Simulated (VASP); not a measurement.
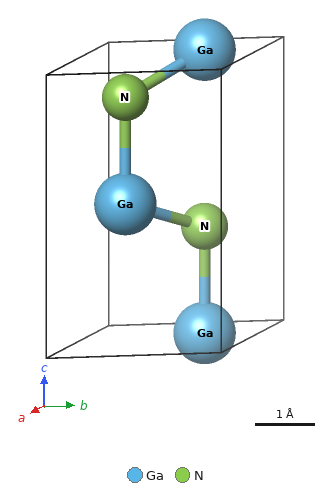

The structure as given in the input (ball-and-stick view of the cell of the calculation, seen slightly off an axis).

## Run report: GaN, band-structure calculation

GaN (4 atoms in the cell), computed with DFT, r2SCAN, plane waves, PAW (VASP 6.6.1).

The structure was built on a prototype by a generator. The geometry comes from this level: r2SCAN (a point of a series of strains). It belongs to a series of runs on one base structure; here: hydrostatic strain -4.0%.

### OSZICAR
```
N       E                     dE             d eps       ncg     rms          rms(c)
DAV:   1     0.259585866597E+03    0.25959E+03   -0.18143E+04  4462   0.276E+03
DAV:   2    -0.188188628925E+02   -0.27840E+03   -0.26286E+03  4272   0.508E+02
DAV:   3    -0.523851707474E+02   -0.33566E+02   -0.33128E+02  4556   0.146E+02
DAV:   4    -0.534487092868E+02   -0.10635E+01   -0.10595E+01  4766   0.275E+01
DAV:   5    -0.534685590584E+02   -0.19850E-01   -0.19835E-01  4890   0.361E+00    0.109E+01
DAV:   6    -0.431050860991E+02    0.10363E+02   -0.73284E+00  6560   0.555E+01    0.332E+00
DAV:   7    -0.432929681055E+02   -0.18788E+00   -0.23357E+00  4290   0.109E+01    0.283E+00
DAV:   8    -0.433111263650E+02   -0.18158E-01   -0.71771E-02  5508   0.557E+00    0.112E+00
DAV:   9    -0.433122030077E+02   -0.10766E-02   -0.26575E-02  5266   0.195E+00    0.154E-01
DAV:  10    -0.433122517224E+02   -0.48715E-04   -0.24270E-03  6040   0.575E-01    0.626E-02
DAV:  11    -0.433123197106E+02   -0.67988E-04   -0.30339E-04  4350   0.163E-01    0.192E-02
DAV:  12    -0.433123302089E+02   -0.10498E-04   -0.36499E-05  4512   0.126E-01    0.609E-03
DAV:  13    -0.433123297353E+02    0.47357E-06   -0.56262E-06  5376   0.268E-02    0.449E-03
DAV:  14    -0.433123296302E+02    0.10514E-06   -0.80237E-07  4482   0.933E-03    0.616E-04
DAV:  15    -0.433123295683E+02    0.61926E-07   -0.91477E-08  2484   0.307E-03
   1 F= -.43312330E+02 E0= -.43312330E+02  d E =-.991740E-34
       N       E                     dE             ncg
DAV:   1     0.461811008815E+04   -0.57987E+04      360
DAV:   2     0.303881372725E+04   -0.15793E+04      336
DAV:   3     0.284709184229E+04   -0.19172E+03      374
DAV:   4     0.284213550092E+04   -0.49563E+01      352
DAV:   5     0.284204447120E+04   -0.91030E-01      374
DAV:   6     0.284204054151E+04   -0.39297E-02      416
DAV:   7     0.284204043284E+04   -0.10866E-03      422
DAV:   8     0.284204043105E+04   -0.17975E-05      414
DAV:   9     0.284204043093E+04   -0.11944E-06      278
DAV:  10     0.284204043092E+04   -0.29995E-08      214
```

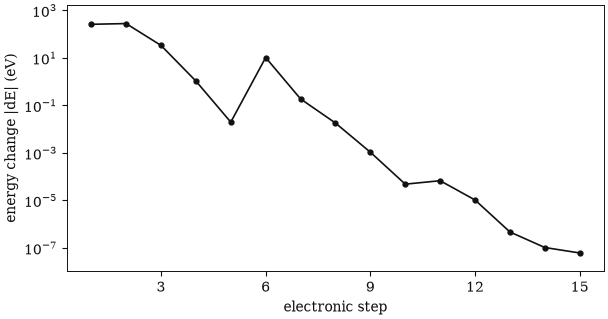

Convergence of the self-consistent field: energy change |dE| against the electronic step. It takes 15 electronic steps. The density is held fixed in the first few steps, and dE rises again when its update begins.

### Parts of OUTCAR
```
k-points           NKPTS =     76   k-points in BZ     NKDIM =     76   number of bands    NBANDS=     26

   NELECT =      36.0000    total number of electrons

   dimension x,y,z NGX =    24 NGY =   24 NGZ =   40
   dimension x,y,z NGXF=    48 NGYF=   48 NGZF=   80

  energy-cutoff  :      520.00
  volume of cell :       40.24
      direct lattice vectors                 reciprocal lattice vectors
     3.055823401 -0.000000000  0.000000000     0.327244042  0.188934435  0.000000000
    -1.527911701  2.646420695  0.000000000     0.000000000  0.377868871  0.000000000
     0.000000000  0.000000000  4.976280220     0.000000000  0.000000000  0.200953314

 k-points in reciprocal lattice and weights: KPOINTS created by Atomic Simulation Env
   0.00000000  0.00000000  0.00000000       0.001
   0.08333333  0.00000000  0.00000000       0.007
   0.16666667  0.00000000  0.00000000       0.007
   0.25000000  0.00000000  0.00000000       0.007
   0.33333333  0.00000000  0.00000000       0.007
   0.41666667  0.00000000  0.00000000       0.007
   0.50000000  0.00000000  0.00000000       0.003
   0.08333333  0.08333333  0.00000000       0.007
   0.16666667  0.08333333  0.00000000       0.014
   0.25000000  0.08333333  0.00000000       0.014
   0.33333333  0.08333333  0.00000000       0.014
   0.41666667  0.08333333  0.00000000       0.014
   0.16666667  0.16666667  0.00000000       0.007
   0.25000000  0.16666667  0.00000000       0.014
   0.33333333  0.16666667  0.00000000       0.014
   0.41666667  0.16666667  0.00000000       0.007
   0.25000000  0.25000000  0.00000000       0.007
   0.33333333  0.25000000  0.00000000       0.014
   0.33333333  0.33333333  0.00000000       0.002
   0.00000000  0.00000000  0.16666667       0.002
   0.08333333  0.00000000  0.16666667       0.014
   0.16666667  0.00000000  0.16666667       0.014
   0.25000000  0.00000000  0.16666667       0.014
   0.33333333  0.00000000  0.16666667       0.014
   0.41666667  0.00000000  0.16666667       0.014
   0.50000000  0.00000000  0.16666667       0.007
   0.08333333  0.08333333  0.16666667       0.014
   0.16666667  0.08333333  0.16666667       0.028
   0.25000000  0.08333333  0.16666667       0.028
   0.33333333  0.08333333  0.16666667       0.028
   0.41666667  0.08333333  0.16666667       0.028
   0.16666667  0.16666667  0.16666667       0.014
   0.25000000  0.16666667  0.16666667       0.028
   0.33333333  0.16666667  0.16666667       0.028
   0.41666667  0.16666667  0.16666667       0.014
   0.25000000  0.25000000  0.16666667       0.014
   0.33333333  0.25000000  0.16666667       0.028
   0.33333333  0.33333333  0.16666667       0.005
   0.00000000  0.00000000  0.33333333       0.002
   0.08333333  0.00000000  0.33333333       0.014
   0.16666667  0.00000000  0.33333333       0.014
   0.25000000  0.00000000  0.33333333       0.014
   0.33333333  0.00000000  0.33333333       0.014
   0.41666667  0.00000000  0.33333333       0.014
   0.50000000  0.00000000  0.33333333       0.007
   0.08333333  0.08333333  0.33333333       0.014
   0.16666667  0.08333333  0.33333333       0.028
   0.25000000  0.08333333  0.33333333       0.028
   0.33333333  0.08333333  0.33333333       0.028
   0.41666667  0.08333333  0.33333333       0.028
   0.16666667  0.16666667  0.33333333       0.014
   0.25000000  0.16666667  0.33333333       0.028
   0.33333333  0.16666667  0.33333333       0.028
   0.41666667  0.16666667  0.33333333       0.014
   0.25000000  0.25000000  0.33333333       0.014
   0.33333333  0.25000000  0.33333333       0.028
   0.33333333  0.33333333  0.33333333       0.005
   0.00000000  0.00000000  0.50000000       0.001
   0.08333333  0.00000000  0.50000000       0.007
   0.16666667  0.00000000  0.50000000       0.007
   0.25000000  0.00000000  0.50000000       0.007
   0.33333333  0.00000000  0.50000000       0.007
   0.41666667  0.00000000  0.50000000       0.007
   0.50000000  0.00000000  0.50000000       0.003
   0.08333333  0.08333333  0.50000000       0.007
   0.16666667  0.08333333  0.50000000       0.014
   0.25000000  0.08333333  0.50000000       0.014
   0.33333333  0.08333333  0.50000000       0.014
   0.41666667  0.08333333  0.50000000       0.014
   0.16666667  0.16666667  0.50000000       0.007
   0.25000000  0.16666667  0.50000000       0.014
   0.33333333  0.16666667  0.50000000       0.014
   0.41666667  0.16666667  0.50000000       0.007
   0.25000000  0.25000000  0.50000000       0.007
   0.33333333  0.25000000  0.50000000       0.014
   0.33333333  0.33333333  0.50000000       0.002

 E-fermi :   6.6170

 k-point     1 :       0.0000    0.0000    0.0000
  band No.  band energies     occupation
      1     -11.4303      2.00000
      2     -10.0473      2.00000
      3      -7.4569      2.00000
      4      -7.4361      2.00000
      5      -7.4360      2.00000
      6      -7.3375      2.00000
      7      -7.3374      2.00000
      8      -7.0201      2.00000
      9      -7.0201      2.00000
     10      -6.8807      2.00000
     11      -6.8807      2.00000
     12      -5.7357      2.00000
     13      -1.5620      2.00000
     14       5.2977      2.00000
     15       5.2977      2.00000
     16       6.4776      2.00000
     17       6.5351      2.00000
     18       6.5351      2.00000
     19       9.7242      0.00000
     20      12.1990      0.00000
     21      17.2432      0.00000
     22      17.8681      0.00000
     23      17.8681      0.00000
     24      18.8538      0.00000
     25      19.9816      0.00000
     26      19.9816      0.00000

 k-point     2 :       0.0833    0.0000    0.0000
  band No.  band energies     occupation
      1     -11.3447      2.00000
      2     -10.0179      2.00000
      3      -7.4496      2.00000
      4      -7.4211      2.00000
      5      -7.4146      2.00000
      6      -7.3268      2.00000
      7      -7.3171      2.00000
      8      -7.0292      2.00000
      9      -7.0215      2.00000
     10      -6.9013      2.00000
     11      -6.8782      2.00000
     12      -5.6820      2.00000
     13      -1.4456      2.00000
     14       4.7428      2.00000
     15       5.1210      2.00000
     16       5.9620      2.00000
     17       6.3959      2.00000
     18       6.4616      2.00000
     19      10.2329      0.00000
     20      12.6574      0.00000
     21      16.9529      0.00000
     22      17.3367      0.00000
     23      18.0955      0.00000
     24      18.9987      0.00000
     25      19.5982      0.00000
     26      20.1729      0.00000

 k-point     3 :       0.1667    0.0000    0.0000
  band No.  band energies     occupation
      1     -11.1053      2.00000
      2      -9.9428      2.00000
      3      -7.4173      2.00000
      4      -7.3842      2.00000
      5      -7.3584      2.00000
      6      -7.2856      2.00000
      7      -7.2611      2.00000
      8      -7.0539      2.00000
      9      -7.0193      2.00000
     10      -6.9441      2.00000
     11      -6.8719      2.00000
     12      -5.5360      2.00000
     13      -1.1056      2.00000
     14       3.4430      2.00000
     15       4.6809      2.00000
     16       4.8036      2.00000
     17       6.1369      2.00000
     18       6.2466      2.00000
     19      11.1840      0.00000
     20      13.5407      0.00000
     21      15.9148      0.00000
     22      16.7859      0.00000
     23      18.5910      0.00000
     24      18.6046      0.00000
     25      19.6357      0.00000
     26      20.5845      0.00000

 k-point     4 :       0.2500    0.0000    0.0000
  band No.  band energies     occupation
      1     -10.7670      2.00000
      2      -9.8543      2.00000
      3      -7.3793      2.00000
      4      -7.3456      2.00000
      5      -7.2754      2.00000
      6      -7.1842      2.00000
      7      -7.1712      2.00000
      8      -7.0809      2.00000
      9      -7.0000      2.00000
     10      -6.9668      2.00000
     11      -6.8637      2.00000
     12      -5.3324      2.00000
     13      -0.5834      2.00000
     14       1.9567      2.00000
     15       3.5133      2.00000
     16       4.1476      2.00000
     17       5.6782      2.00000
     18       5.9410      2.00000
     19      12.0517      0.00000
     20      13.8376      0.00000
     21      14.9737      0.00000
     22      16.4720      0.00000
     23      18.3855      0.00000
     24      18.8027      0.00000
     25      19.4272      0.00000
     26      21.1523      0.00000

 k-point     5 :       0.3333    0.0000    0.0000
  band No.  band energies     occupation
      1     -10.4215      2.00000
      2      -9.7851      2.00000
      3      -7.3622      2.00000
      4      -7.3232      2.00000
      5      -7.2142      2.00000
      6      -7.1089      2.00000
      7      -7.0923      2.00000
      8      -7.0560      2.00000
      9      -6.9587      2.00000
     10      -6.8540      2.00000
     11      -6.7774      2.00000
     12      -5.1478      2.00000
     13      -0.1085      2.00000
     14       0.8181      2.00000
     15       2.2911      2.00000
     16       3.6659      2.00000
     17       5.0250      2.00000
     18       5.6357      2.00000
     19      12.5121      0.00000
     20      13.6142      0.00000
     21      14.1181      0.00000
     22      16.5849      0.00000
     23      18.5722      0.00000
     24      18.5877      0.00000
     25      19.6097      0.00000
     26      21.8986      0.00000

 [... the levels of 70 k-points are left out ...]

 k-point    76 :       0.3333    0.3333    0.5000
  band No.  band energies     occupation
      1      -9.7681      2.00000
      2      -9.7681      2.00000
      3      -7.2533      2.00000
      4      -7.2533      2.00000
      5      -7.2241      2.00000
      6      -7.2241      2.00000
      7      -6.9996      2.00000
      8      -6.9996      2.00000
      9      -6.9741      2.00000
     10      -6.9741      2.00000
     11      -5.2578      2.00000
     12      -5.2578      2.00000
     13      -0.3386      2.00000
     14      -0.3386      2.00000
     15       1.5479      2.00000
     16       1.5479      2.00000
     17       4.7425      2.00000
     18       4.7425      2.00000
     19      14.3157      0.00000
     20      14.3157      0.00000
     21      14.7420      0.00000
     22      14.7420      0.00000
     23      17.4758      0.00000
     24      17.4758      0.00000
     25      21.9809      0.00000
     26      21.9809      0.00000

  Total        8.2437281      8.2437281      8.3070655     -0.0000000     -0.0000000      0.0000000
  in kB      328.2027947    328.2027947    330.7244124     -0.0000000     -0.0000000      0.0000000
  external PRESSURE =     329.0433339 kB  Pullay stress =       0.0000000 kB

 POSITION                                       TOTAL-FORCE (eV/Angst)
 -----------------------------------------------------------------------------------
      0.00000      1.76428      4.97264        -0.000000      0.000000      0.003990
      1.52791      0.88214      2.48450         0.000000     -0.000000      0.003990
      0.00000      1.76428      1.86974        -0.000000     -0.000000     -0.003990
      1.52791      0.88214      4.35788        -0.000000     -0.000000     -0.003990
 -----------------------------------------------------------------------------------
    total drift:                                0.000002      0.000003      0.007914

  FREE ENERGIE OF THE ION-ELECTRON SYSTEM (eV)
  ---------------------------------------------------
  free  energy   TOTEN  =       -43.3123295683 eV

  energy  without entropy=      -43.3123295683  energy(sigma->0) =      -43.31232957
```

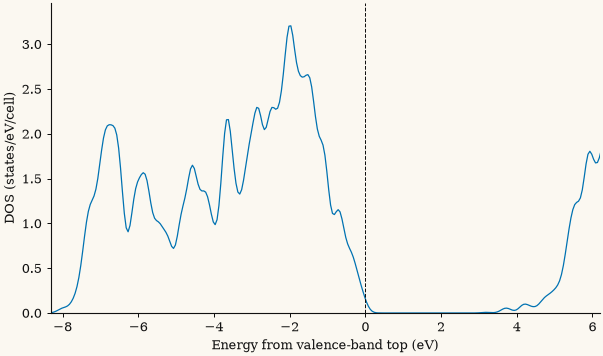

Density of states (the curve is built from the levels of the k mesh with Gaussians 0.3 eV wide, which also blur the band edges), with energies from the valence-band top. There is a gap of 3.19 eV on the k-point mesh. Small ripples come from the finite k-point mesh.

The run was set up as follows.

### INCAR
```
ENCUT = 520.000000
SIGMA = 0.010000
EDIFF = 1.00e-07
ALGO = Normal
METAGGA = R2SCAN
PREC = Accurate
IBRION = -1
ISIF = 2
ISMEAR = 0
NBANDS = 26
NELM = 120
NSW = 0
LASPH = .TRUE.
LCHARG = .FALSE.
LWAVE = .FALSE.
LREAL = .FALSE.
```

### KPOINTS
```
KPOINTS created by Atomic Simulation Environment
0
Gamma
12 12 6
0 0 0
```

### KPOINTS_OPT
```
special points
6
Reciprocal
0.0000000000 0.0000000000 0.0000000000 1
0.5000000000 0.0000000000 0.0000000000 1
0.3333333333 0.3333333333 0.0000000000 1
0.0000000000 0.0000000000 0.5000000000 1
0.5000000000 0.0000000000 0.5000000000 1
0.3333333333 0.3333333333 0.5000000000 1
```

### POSCAR
```
Ga N
 1.0000000000000000
     3.0558234010817764   -0.0000000000288674    0.0000000000000000
    -1.5279117005158882    2.6464206948302160    0.0000000000000000
     0.0000000000000000    0.0000000000000000    4.9762802200999996
 Ga  N
   2   2
Cartesian
  0.0000000000166667  1.7642804632105213 -0.0036375137309580
  1.5279117005492209  0.8821402315908270  2.4845025963190421
  0.0000000000166667  1.7642804632105213  1.8697425962684582
  1.5279117005492209  0.8821402315908270  4.3578827063184589
```

Run as:
```bash
mpirun -np 1 vasp_std
```

### Results in brief

```tsv
quantity	value
outcome	converged
space group (tolerance 0.01 Å)	P6₃mc (186)
electrons treated	36
free energy	−43.3123 eV
Fermi energy	6.617 eV
band gap	3.19 eV
pressure	32.90 GPa
largest force (length of the vector)	0.004 eV/Å
hardware	1 CPU thread, shared host
wall time	3.5 min
peak memory	0.25 GiB
```

### Notes

The cell is under a pressure of 33 GPa at this level, so it is not at its volume of zero pressure.

Hardware: one MPI rank of Intel Xeon Platinum 8488C. The machine was shared with other jobs.
